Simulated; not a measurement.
# Run report: C, geometry relaxation (part 2 of 2)

The same run, continued: C (2 atoms in the cell); DFT, LDA, PAW with the program's default frozen-core files, scalar-relativistic, no spin polarisation; cutoff 420 eV, 16×16×16 k-mesh, Fermi–Dirac smearing of 0.02 eV. The structure was built on a prototype by a generator; it need not be a known phase. It belongs to a series of runs on one base structure; here: bulk cell relaxed.

Geometry of the input (Å; fractional positions):
```
0.0000  1.7863  1.7863
1.7863  0.0000  1.7863
1.7863  1.7863  0.0000
C  -0.1250  -0.1250  -0.1250
C  0.1250  0.1250  0.1250
```

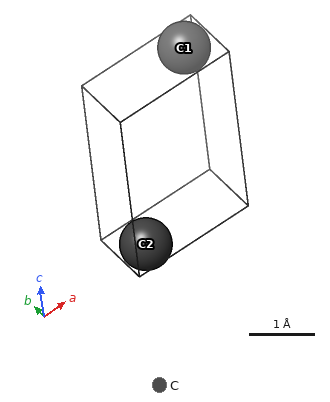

*The geometry at step 3 of the log (ball-and-stick view of the cell of the calculation, seen slightly off an axis; atoms are numbered from 1 in the order of the input).*

What the program printed, continued
```
SCF iter   1: F=—  HF=-485.985341 eV  |F-HF|=—  |Δ(HF+E_count)|=         —  Δρ=2.35e-4  dr2=5.13e-6  ethr=6.52e-8  ⟨swp⟩=1.0  Hψ=8175  notcnv=0
preconditioner: auto → none  [insulator: Δε(μ)=4.175 eV  Ē_g=19.924 eV  σ=0.020 eV  W_gap=1.00  n_scr=0 (ndim 8)  ℏωp=31.6 eV  f_vac=0.000  D(μ)=0.00/eV (n_scr^D=0)  ε∞_Penn≈3.5]
SCF iter   2: F=—  HF=-485.985339 eV  |F-HF|=—  |Δ(HF+E_count)|=   1.94e-6  Δρ=8.95e-5  dr2=7.78e-7  ethr=6.41e-8  ⟨swp⟩=2.0  Hψ=1688  notcnv=0
iter 3 did not close the SCF: its close was put off for the readings that it lacked (scf_convergence_deferred on its scf_iter line)
SCF iter   3: F=-485.985339 eV  HF=-485.985339 eV  |F-HF|=7.84e-10  |Δ(HF+E_count)|=   3.12e-7  Δρ=5.58e-6  dr2=1.20e-9  ethr=9.72e-9  ⟨swp⟩=2.8  Hψ=1768  notcnv=0
iter 4 did not close the SCF: its close was put off for the readings that it lacked (scf_convergence_deferred on its scf_iter line)
SCF iter   4: F=-485.985339 eV  HF=-485.985339 eV  |F-HF|=7.39e-13  |Δ(HF+E_count)|=  8.52e-10  Δρ=1.81e-7  dr2=1.34e-12  ethr=1.50e-11  ⟨swp⟩=1.8  Hψ=1464  notcnv=0
iter 5 did not close the SCF: its close was put off for the readings that it lacked (scf_convergence_deferred on its scf_iter line)
SCF iter   5: F=-485.985339 eV  HF=-485.985339 eV  |F-HF|=5.68e-14  |Δ(HF+E_count)|=  1.71e-12  Δρ=2.74e-8  dr2=2.34e-14  ethr=1.00e-12  ⟨swp⟩=1.0  Hψ=1160  notcnv=0
iter 6 did not close the SCF: its close was put off for the readings that it lacked (scf_convergence_deferred on its scf_iter line)
SCF iter   6: F=-485.985339 eV  HF=-485.985339 eV  |F-HF|=2.27e-13  |Δ(HF+E_count)|=  5.68e-14  Δρ=2.03e-9  dr2=3.34e-16  ethr=1.00e-12  ⟨swp⟩=1.0  Hψ=1160  notcnv=0
SCF iter   7: F=-485.985339 eV  HF=-485.985339 eV  |F-HF|=0.00e0  |Δ(HF+E_count)|=    0.00e0  Δρ=6.19e-10  dr2=2.56e-17  ethr=1.00e-12  ⟨swp⟩=2.1  Hψ=3442  notcnv=0
SCF 6 converged in 7 iterations: F = -485.985339 eV  dr2 = 2.56e-17
relax step   6: F+E_penalty+E_count = -485.98533853 eV  Δ(F+E_penalty+E_count) = -8.532e-5 eV  max|allowed force component| = 1.619e-16 eV/Å  Δτ_max = 0.0000 Å  P = -0.003 GPa  Ω = 11.013 Å³  energy of the carried Pulay correction = +7.414e-5 eV  (7 SCF iters, dr2 threshold 2.00e-7 eV, accepted)
iter 1 solved again at ethr=1.69e-8 eV; its pass at ethr=3.10e-3 eV (dr2=1.35e-6 eV) is discarded
SCF iter   1: F=—  HF=-485.985322 eV  |F-HF|=—  |Δ(HF+E_count)|=         —  Δρ=2.17e-6  dr2=6.83e-11  ethr=1.69e-8  ⟨swp⟩=3.3  Hψ=11119  notcnv=0
eigensolver tolerance schedule: the retry pair's looser diagonalisation over-reported the residual by 19760.95 of it (diagonalisation noise at 0.12 of the residual, at the tolerance the schedule requests for it); recorded, not acted on — ethr = c·dr2/N_el stays at c = 1.0e-1
preconditioner: auto → none  [insulator: Δε(μ)=4.173 eV  Ē_g=19.924 eV  σ=0.020 eV  W_gap=1.00  n_scr=0 (ndim 8)  ℏωp=31.6 eV  f_vac=0.000  D(μ)=0.00/eV (n_scr^D=0)  ε∞_Penn≈3.5]
iter 2 did not close the SCF: its close was put off for the readings that it lacked (scf_convergence_deferred on its scf_iter line)
SCF iter   2: F=-485.985322 eV  HF=-485.985322 eV  |F-HF|=1.52e-11  |Δ(HF+E_count)|=  5.67e-10  Δρ=1.08e-6  dr2=1.57e-11  ethr=1.00e-12  ⟨swp⟩=2.3  Hψ=1764  notcnv=0
iter 3 did not close the SCF: its close was put off for the readings that it lacked (scf_convergence_deferred on its scf_iter line)
SCF iter   3: F=-485.985322 eV  HF=-485.985322 eV  |F-HF|=5.68e-14  |Δ(HF+E_count)|=  1.58e-11  Δρ=4.31e-8  dr2=3.38e-14  ethr=1.00e-12  ⟨swp⟩=1.0  Hψ=1160  notcnv=0
iter 4 did not close the SCF: its close was put off for the readings that it lacked (scf_convergence_deferred on its scf_iter line)
SCF iter   4: F=-485.985322 eV  HF=-485.985322 eV  |F-HF|=1.71e-13  |Δ(HF+E_count)|=  1.14e-13  Δρ=1.01e-8  dr2=2.75e-15  ethr=1.00e-12  ⟨swp⟩=1.0  Hψ=1160  notcnv=0
iter 5 did not close the SCF: its close was put off for the readings that it lacked (scf_convergence_deferred on its scf_iter line)
SCF iter   5: F=-485.985322 eV  HF=-485.985322 eV  |F-HF|=5.68e-14  |Δ(HF+E_count)|=  5.68e-14  Δρ=1.06e-9  dr2=4.01e-17  ethr=1.00e-12  ⟨swp⟩=1.0  Hψ=1160  notcnv=0
SCF iter   6: F=-485.985322 eV  HF=-485.985322 eV  |F-HF|=0.00e0  |Δ(HF+E_count)|=  1.71e-13  Δρ=8.66e-11  dr2=1.54e-19  ethr=1.00e-12  ⟨swp⟩=1.4  Hψ=3049  notcnv=0
SCF 7 converged in 6 iterations: F = -485.985322 eV  dr2 = 1.54e-19
relax step   7: F+E_penalty+E_count = -485.98532232 eV  Δ(F+E_penalty+E_count) = +1.621e-5 eV  max|allowed force component| = 1.700e-16 eV/Å  Δτ_max = 0.0000 Å  P = -0.006 GPa  Ω = 11.013 Å³  stress off target by 6.08e-3 GPa  SCF on the basis re-selected at this cell (its energy is not comparable with the rows above)  (6 SCF iters)
```

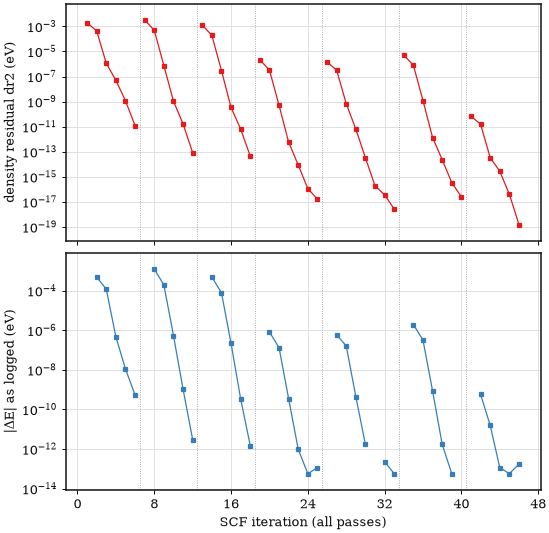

*Convergence of the self-consistent field: density residual dr2 and size of the energy change against the SCF iteration. The dotted lines part the SCF passes of the relaxation: geometry steps, rejected trials and re-solves on a re-selected basis.*

The 7 passes take 6 to 8 iterations each, 46 in all.

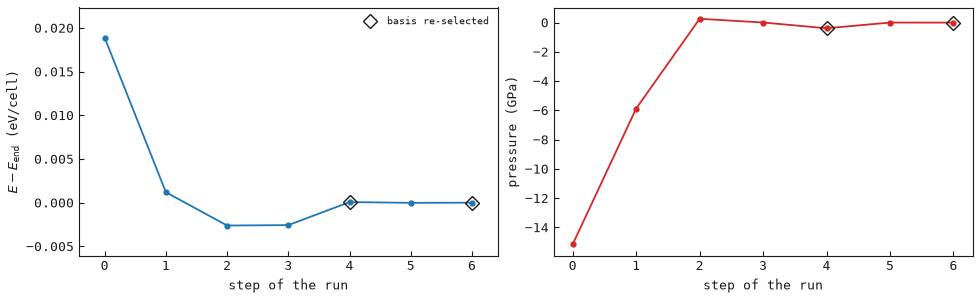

*Progress of the relaxation, step by step (the first geometry is step 0 here and step 1 in the log).*

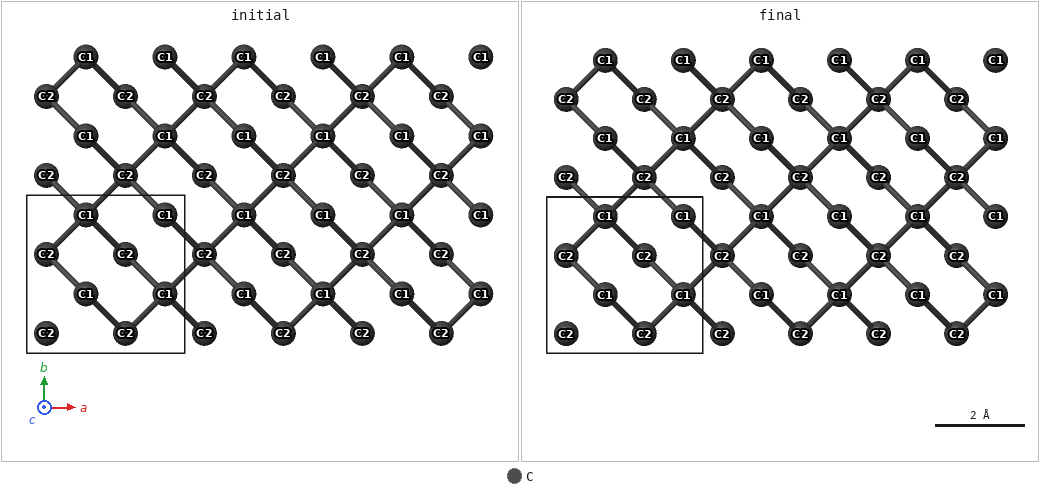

*Before (left) and after (right) the relaxation, at one scale (ball-and-stick view of the cell 4 times as large as that of the calculation, set on its symmetry axes, repeated 3 × 2 × 1, along the c axis).*

Over 4 geometry steps the energy falls by 18.9 meV per cell of the calculation. All forces vanish by symmetry, so only the cell relaxes. The pressure goes from −15.15 to −0.01 GPa. The atoms keep their places relative to the cell (all moves are under 0.005 Å). Cell: a = b = c 3.573 → 3.532 Å (−1.1 %). Volume −3.4 %. Distances before and after: C1–C2 1.547 → 1.529 Å. The space group stays Fd-3m (No. 227). The energy change given includes the shifts at the re-selections in mid-walk, which come without any move. A last SCF at the same geometry on a re-selected plane-wave basis shifts the energy by +0.0 meV per cell of the calculation. (Atoms are counted from 1 in the order of the input.)

```
basis re-selected at this cell: Δ(F+E_penalty+E_count) = +1.621e-5 eV, ΔP = -0.003 GPa vs the last step (what re-selecting the basis moved, of the pressure what is left beyond the Pulay correction that the steps carried, after the strain that the cell walked since its last selection, with what the two solves' SCF thresholds leave and, on support functions, any second-order correction that the steps lacked; it is no measure of the basis error at this ecutwfc). This SCF's stress stands 6.08e-3 GPa from its target on what of the cell is left free (relax.cell.stress_tol is 5.00e-2 GPa) and its largest allowed force component is 1.70e-16 eV/Å (relax.f_tol is 5.00e-3 eV/Å): within both
SCF converged after 6 iterations
Free energy (F): -485.985322 eV
Harris-Foulkes:  -485.985322 eV  (|F-HF|=0.00e0)
Internal energy: -485.985322 eV  (E = F + TS)
E sigma→0 (E₀):  -485.985322 eV
Fermi energy:    15.682257 eV
--- Per-component energies (eV) ---
  E_band       = 36.061218
  E_kinetic    = 186.502251
  E_local      = -122.221362  (includes V_loc(G=0)·N_el)
  E_nonlocal   = 55.777680
  E_hartree    = 26.159424
  E_xc         = -97.211132
  E_vxc        = -121.032449  (∫ρ·V_xc dr)
  E_paw        = -183.709066  (= ΣΔE_a)
  E_vpaw       = -15.283768  (= ΣTr[D̂ρ^β])
  E_aug_tail   = 0.000017  (compensation charges beyond the density's cutoff)
  E_ewald      = -351.408800
  E_core_change = 0.125665  (= ΣΔE_core)
  E_smearing   = -0.000000  (= −TS)
  E_closure    = 0.000000  (closes the sum)
  Σ components = -485.985322   (vs F -485.985322, Δ=0.00e0)
--- Forces (eV/Å), atoms counted from 1 ---
  atom   1  C     -0.00000000    -0.00000000    -0.00000000
  atom   2  C      0.00000000     0.00000000     0.00000000
  max |Σ_I F_I| component: 7.40e-17 eV/Å
--- Stress (GPa, compression-positive) ---
       -0.006077      -0.000000       0.000000
        0.000000      -0.006077       0.000000
       -0.000000       0.000000      -0.006077
  P = ⅓ Tr σ = -0.0061 GPa (-0.061 kbar)
--- Band table (eV; the first three rows and the last of 145) ---
  k-point 0: bands = ["-8.1261", "13.6028", "13.6028", "13.6028", "19.2263", "19.2263", "19.2263", "27.7757"]
  k-point 1: bands = ["-8.0160", "12.8553", "13.4055", "13.4055", "19.4785", "19.4785", "19.6890", "27.8376"]
  k-point 2: bands = ["-7.6860", "11.1510", "12.9253", "12.9253", "20.1032", "20.1032", "20.5894", "28.0193"]
  k-point 144: bands = ["1.6523", "1.6523", "4.9780", "4.9780", "24.1815", "24.1815", "26.3003", "26.3003"]
--- Relaxed structure (5 steps of the walk, 5 accepted, 2 SCFs on fresh bases) ---
  F+E_penalty+E_count = -485.98532232 eV   max|allowed force component| = 1.700e-16 eV/Å   (the final SCF, on the basis selected at the relaxed cell)
  cell:  # Å, volume = 11.0131 Å³
    - [2.9379634235933963e-34, 1.7658745511200513, 1.7658745511200513]
    - [1.7658745511200513, 4.6055756407324976e-34, 1.7658745511200513]
    - [1.7658745511200513, 1.7658745511200513, -1.2340354142169013e-35]
  atoms:
    - { symbol: C, position: [-0.125, -0.125, -0.125] }
    - { symbol: C, position: [0.125, 0.125, 0.125] }
```

File rho_z.tsv
```
# z_ang	rho[e/angstrom^3]
# format = dft-planar-average/11
# lattice	0.000000000	1.765874551	1.765874551
# lattice	1.765874551	0.000000000	1.765874551
# lattice	1.765874551	1.765874551	-0.000000000
# sites	2
# site	6	-0.441468638	-0.441468638	-0.441468638
# site	6	0.441468638	0.441468638	0.441468638
0.000000	1.125717e0
0.138740	1.089942e0
0.277480	9.949508e-1
0.416221	8.702044e-1
0.554961	7.445929e-1
0.693701	6.334518e-1
0.832441	5.411204e-1
0.971181	4.703070e-1
1.109922	4.253118e-1
1.248662	4.098584e-1
1.387402	4.253118e-1
1.526142	4.703070e-1
1.664882	5.411204e-1
1.803623	6.334518e-1
1.942363	7.445929e-1
2.081103	8.702044e-1
2.219843	9.949508e-1
2.358584	1.089942e0
```

Trajectory as extended XYZ (Å, eV, eV/Å), 7 frames, from step=1 to step=7
```
2
Lattice="0.0000 1.7863 1.7863 1.7863 0.0000 1.7863 1.7863 1.7863 0.0000" Properties=species:S:1:pos:R:3:forces:R:3 step=1 energy=-485.96642 pressure_GPa=-15.15
C    -0.4466   -0.4466   -0.4466    0.0000   0.0000   0.0000
C     0.4466    0.4466    0.4466    0.0000   0.0000   0.0000
2
Lattice="0.0000 1.7738 1.7738 1.7738 0.0000 1.7738 1.7738 1.7738 0.0000" Properties=species:S:1:pos:R:3:forces:R:3 step=2 energy=-485.98413 pressure_GPa=-5.88
C    -0.4434   -0.4434   -0.4434    0.0000   0.0000   0.0000
C     0.4434    0.4434    0.4434    0.0000   0.0000   0.0000
2
Lattice="0.0000 1.7660 1.7660 1.7660 0.0000 1.7660 1.7660 1.7660 0.0000" Properties=species:S:1:pos:R:3:forces:R:3 step=3 energy=-485.98793 pressure_GPa=0.26
C    -0.4415   -0.4415   -0.4415    0.0000   0.0000   0.0000
C     0.4415    0.4415    0.4415    0.0000   0.0000   0.0000
2
Lattice="0.0000 1.7664 1.7664 1.7664 0.0000 1.7664 1.7664 1.7664 0.0000" Properties=species:S:1:pos:R:3:forces:R:3 step=4 energy=-485.98789 pressure_GPa=0.00
C    -0.4416   -0.4416   -0.4416    0.0000   0.0000   0.0000
C     0.4416    0.4416    0.4416    0.0000   0.0000   0.0000
2
Lattice="0.0000 1.7664 1.7664 1.7664 0.0000 1.7664 1.7664 1.7664 0.0000" Properties=species:S:1:pos:R:3:forces:R:3 step=5 energy=-485.98525 pressure_GPa=-0.39
C    -0.4416   -0.4416   -0.4416    0.0000   0.0000   0.0000
C     0.4416    0.4416    0.4416    0.0000   0.0000   0.0000
2
Lattice="0.0000 1.7659 1.7659 1.7659 0.0000 1.7659 1.7659 1.7659 0.0000" Properties=species:S:1:pos:R:3:forces:R:3 step=6 energy=-485.98534 pressure_GPa=-0.00
C    -0.4415   -0.4415   -0.4415    0.0000   0.0000   0.0000
C     0.4415    0.4415    0.4415    0.0000   0.0000   0.0000
2
Lattice="0.0000 1.7659 1.7659 1.7659 0.0000 1.7659 1.7659 1.7659 0.0000" Properties=species:S:1:pos:R:3:forces:R:3 step=7 energy=-485.98532 pressure_GPa=-0.01
C    -0.4415   -0.4415   -0.4415    0.0000   0.0000   0.0000
C     0.4415    0.4415    0.4415    0.0000   0.0000   0.0000
```

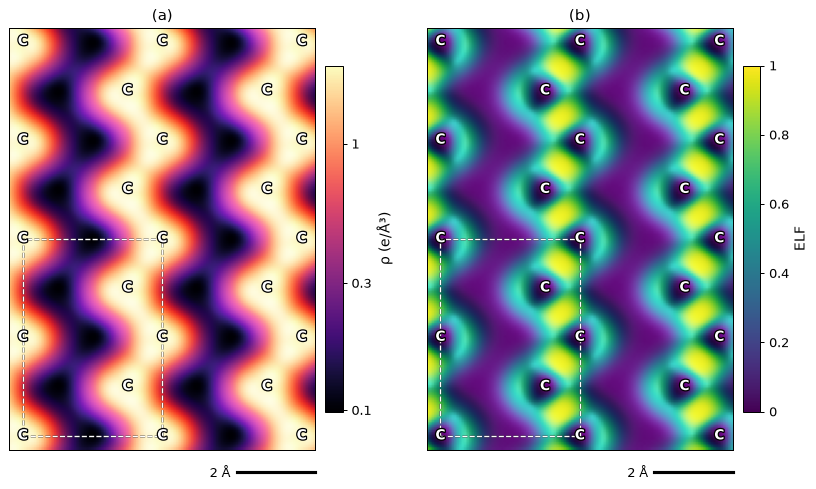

*(a) valence electron density; (b) ELF on the (110) plane of the conventional cell.*

Atoms in the plane: C. C–C (1.53 Å): the density is about 1.7 e/Å³ at the midpoint; the ELF peaks at about 0.95 between the atoms, which marks a covalent bond. Away from the nuclei the density in this plane falls to 0.1 e/Å³ at its lowest. The fields are those of the smooth PAW valence density.

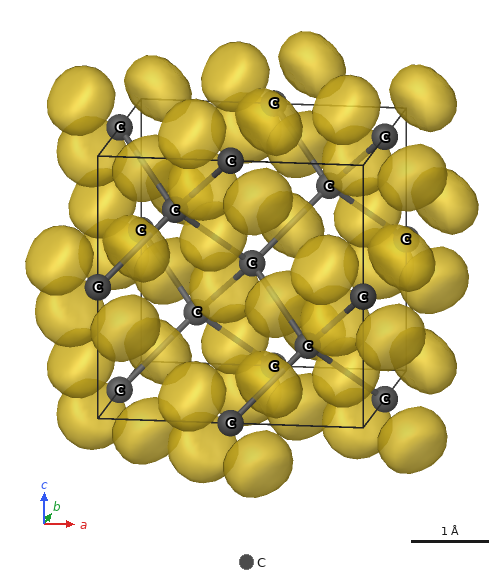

*Isosurface of the ELF at 0.75 (yellow), seen at an oblique angle. Only the valence region is drawn (cores and ρ < 0.01 e/Å³ removed). Sticks mark near contacts. The outline is the cell set on symmetry axes.*

Results in brief

- outcome: converged
- space group (tolerance 0.01 Å): Fd-3m (227)
- electrons treated: 8
- free energy: −485.9853 eV
- Fermi energy: 15.682 eV
- gap on the k-point mesh: 4.17 eV
- pressure: −0.01 GPa
- final volume: 11.01 Å³
- largest force (length of the vector) at the end: under 0.001 eV/Å
- final cell: a = 2.497 Å, b = 2.497 Å, c = 2.497 Å, α = 60.00°, β = 60.00°, γ = 60.00°
- wall time: 1.9 s (CPU time 3.4 s)
- peak memory: 0.31 GiB

Hardware used: 2 threads of Intel Xeon 6975P-C (Granite Rapids). The host was shared with other jobs. The program was a development build.
